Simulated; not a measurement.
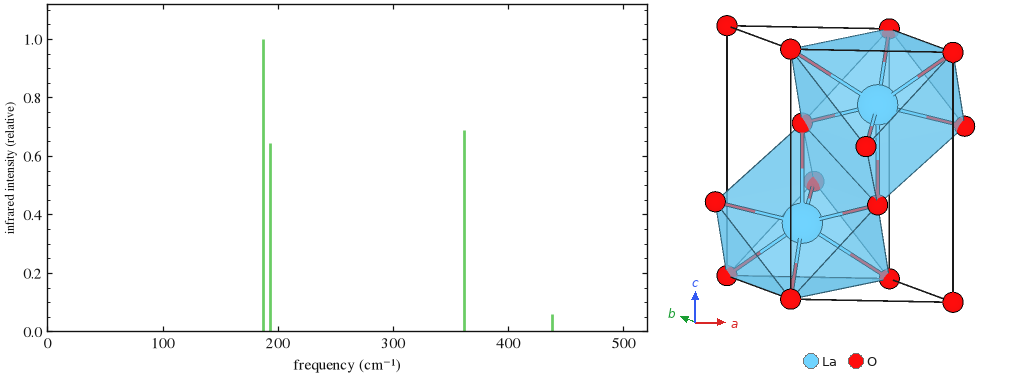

The figure shows the infrared spectrum of the zone-centre phonons for La₂O₃, space group P-3m1 (No. 164) (cell built by us, not taken from a database). The spectrum is scaled to its strongest line. These are zero-field (TO) frequencies; inactive modes don't show. The conventional cell is drawn beside the plot.

Structure:
```
CELL_PARAMETERS angstrom
3.90600 0.00000 0.00000
-1.95300 3.38270 0.00000
0.00000 0.00000 6.04095
ATOMIC_POSITIONS crystal
La 0.66667 0.33333 0.75462
La 0.33333 0.66667 0.24538
O 0.66667 0.33333 0.35401
O 0.33333 0.66667 0.64599
O 0.00000 0.00000 0.00000
```

Method: perturbation theory at the zone centre of a relaxed insulator, optical modes (intensities summed over a level), dielectric tensors and Born charges, a negative frequency is imaginary, spin-unpolarised plane waves. Level: PBEsol.

- periodic directions: 3
- potentials: PAW
- wave cutoff: 420 eV
- k mesh: 6×6×4

Q: Which are the strongest infrared lines?

A: The strongest infrared line is at 187.5 cm⁻¹, followed by 361.8 (69 % of it), 193.4 (64 % of it) and 437.7 (6 % of it).

Keep in mind: empty bands loosely converged; reference bands not vouched for.

Cost: the PBEsol phonon run behind this took 25 s of wall time on one NVIDIA H100 GPU, with 2 threads of AMD EPYC 7R13 (Zen 3). The host was shared with other jobs. The program was a development build.
